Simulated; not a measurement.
System: corundum-type In₂O₃, space group R-3c, 10 atoms in the primitive cell, relaxed with r2SCAN; unstrained, a = 5.508 Å, c = 14.563 Å (hexagonal axes). The cell is strained biaxially in the xy plane; the length along z and the atoms are relaxed again with r2SCAN. Points keep the names and reduced coordinates of the unstrained primitive cell. Level of theory: PBE, built-in PAW set, no spin polarisation, no spin-orbit coupling, 6×6×6 k mesh, 420 eV cutoff.

At 0 % the direct gaps are 1.27 eV (Γ), 4.55 eV (Z), 4.97 eV (L) and 5.17 eV (F).

> How does each gap move from −3 % to +3 %?

Γ falls by 0.30 eV, Z falls by 0.31 eV, L falls by 0.66 eV and F falls by 0.44 eV. Straight lines through the points have slopes of −51 at Γ, −52 at Z, −109 at L and −74 at F (meV for each 1 % of strain). The points bend away from straight lines by up to 0.04 eV, so these are means over the range.

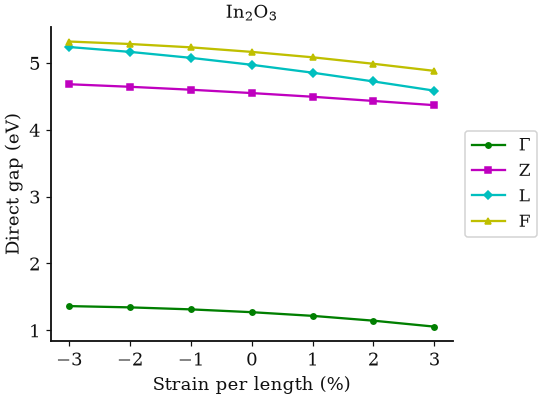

Direct gap at each named k point. The names follow the standardised cell of this lattice; in reduced coordinates of the cell that was run, Z is (0.5, 0.5, 0.5), L is (0.5, 0, 0) and F is (0.5, 0, 0.5).

| strain | Γ (eV) | Z (eV) | L (eV) | F (eV) |
| --- | --- | --- | --- | --- |
| −3 % | 1.36 | 4.68 | 5.24 | 5.32 |
| −2 % | 1.34 | 4.64 | 5.17 | 5.28 |
| −1 % | 1.31 | 4.60 | 5.08 | 5.23 |
| 0 % | 1.27 | 4.55 | 4.97 | 5.17 |
| +1 % | 1.22 | 4.49 | 4.85 | 5.08 |
| +2 % | 1.14 | 4.43 | 4.72 | 4.99 |
| +3 % | 1.06 | 4.37 | 4.58 | 4.88 |

The smallest gap over all k points computed is 1.36, 1.34, 1.30, 1.22, 1.11, 0.99 and 0.86 eV in turn; it lies up to 0.20 eV under the lowest value plotted. LDA, GGA and most meta-GGA functionals understate gaps. The cell was built by a generator and needn't be a form met in nature. The usual form of In2O3 is bixbyite.

Run times: 7 timed runs behind this (PBE single point; inputs of 10 atoms) took 5 to 6.8 s of wall time each (median 6.1 s), on 2 threads of AMD EPYC 7R13 (Zen 3). Launch command: `dft run input.yaml --threads 2 --pin off --max-ram 29491MiB --backend cpu --events-out ev --progress --plain --runs-dir out`. The hosts were shared, so the times are rough. The program was a development build.
